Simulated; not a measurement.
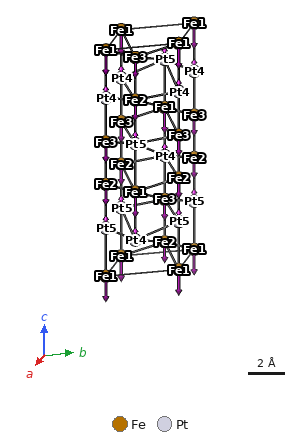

One vibrational mode of solid Fe₃Pt₂ (a generated structure) at the zone centre. Displacements are drawn as purple arrows; their common scale and sign are arbitrary. The picture is a ball-and-stick view of the conventional cell (3 times the calculation's cell), seen slightly off an axis. Lengths and directions refer to the drawn axes.

Theory: DFT PBE, scalar-relativistic, plane waves, PAW.

Input
```yaml
crystal:
  lattice:
    - [2.1393520558, 1.2351554853, 4.3586468607]
    - [-2.1393520558, 1.2351554853, 4.3586468607]
    - [0.0, -2.4703109707, 4.3586468607]
  atoms:
    - { symbol: Fe, position: [0.0, 0.0, 0.0], spin: 3.15 }
    - { symbol: Fe, position: [0.406030863, 0.406030863, 0.406030863], spin: 3.19 }
    - { symbol: Fe, position: [0.593969137, 0.593969137, 0.593969137], spin: 3.19 }
    - { symbol: Pt, position: [0.7870597768, 0.7870597768, 0.7870597768], spin: 0.47 }
    - { symbol: Pt, position: [0.2129402232, 0.2129402232, 0.2129402232], spin: 0.47 }
basis:
  ecutwfc: 420
kpoints:
  mp_grid: { grid: [12, 12, 12] }
hamiltonian:
  xc: pbe
scf:
  occupations: { method: gaussian, width: 0.2 }
output:
  eigenvalues: true
  populations: true
magnetization:
  spin_polarized: true
phonons:
  method: dfpt
  eigenvectors: true
```

Command:
```bash
dft run input.yaml --threads 4 --pin off --max-ram 8192MiB --backend cpu --events-out ev --progress --plain --runs-dir out
```

The frequencies depend somewhat on the k-mesh and the smearing.

> What mode is this, and where does it lie in the spectrum?

This is the A₂u mode at 21.7 meV, optical level 4 of 8, counted from below, infrared-active by symmetry. The Fe (3a) and Fe (6c) sublattices move against the Pt sublattice, along c; the kinetic energy is shared as Fe 70 %, Pt 30 %. In this calculation the crystal has no gap, so free carriers would screen its infrared response.
